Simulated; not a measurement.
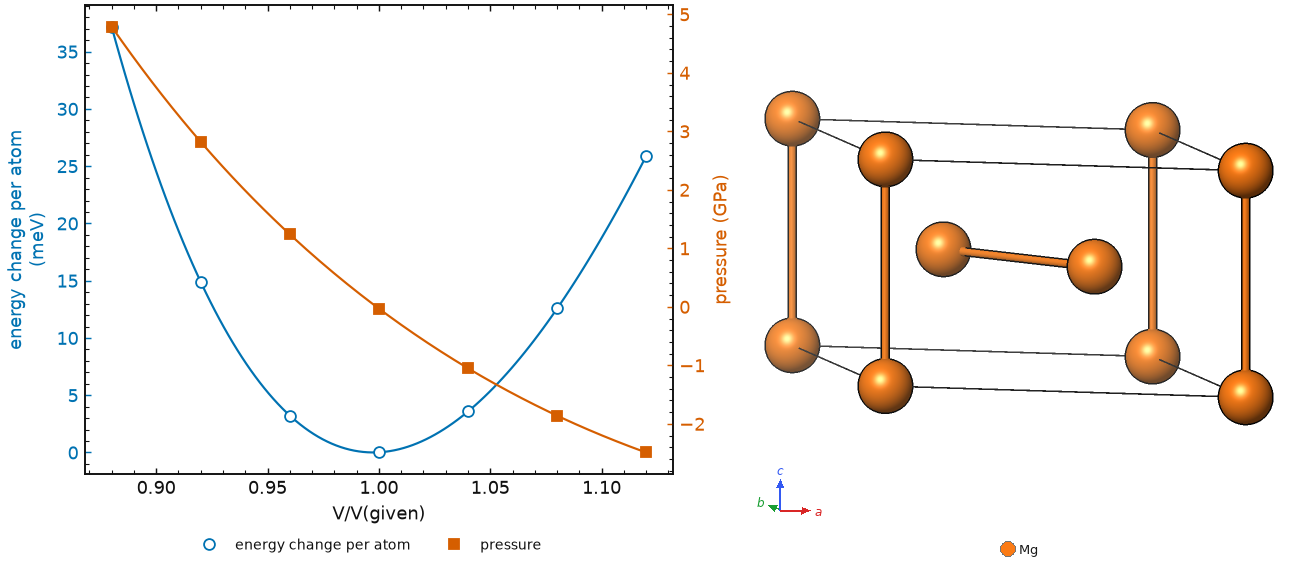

Method: plane-wave DFT, scalar-relativistic PAW made under PBE with cores redone for the functional, no dispersion; the given relaxed cell is scaled uniformly, energy at zero smearing counts from the unscaled cell, pressure at the given Fermi-Dirac smearing is positive in compression. Level: BLYP, no spin polarisation.

wave cutoff 420 eV; smearing width 0.1 eV; k mesh 8×8×11.

Cell as given: a = 5.143 Å, b = 5.143 Å, c = 3.136 Å, α = 90.00°, β = 90.00°, γ = 120.00°; 3 atoms.

Figure. Energy change per atom and pressure against V/V(given) for Mg, space group P6/mmm (No. 191). The conventional cell is drawn beside the plot.

V(given) is 23.95 Å³/atom.

A third-order Birch–Murnaghan fit gives V0 = 23.89 Å³/atom, B0 = 28.5 GPa and B′ = 4.6. The energy change per atom is 37.18 meV at V/V(given) 0.88 and 25.87 meV at 1.12; the lowest computed point is at V/V(given) 1.00 (0.00 meV), in a single well. The pressure falls from 4.79 GPa at V/V(given) 0.88 to −2.49 GPa at 1.12, and changes sign near 1.00.

Cost: 7 timed runs behind this (BLYP equation of state; inputs of 3 atoms) took 1.3 to 4.1 s of wall time each (median 2.3 s), on 2 threads of Intel Xeon Platinum 8488C (Sapphire Rapids). The hosts were shared with other jobs. The program was a development build.
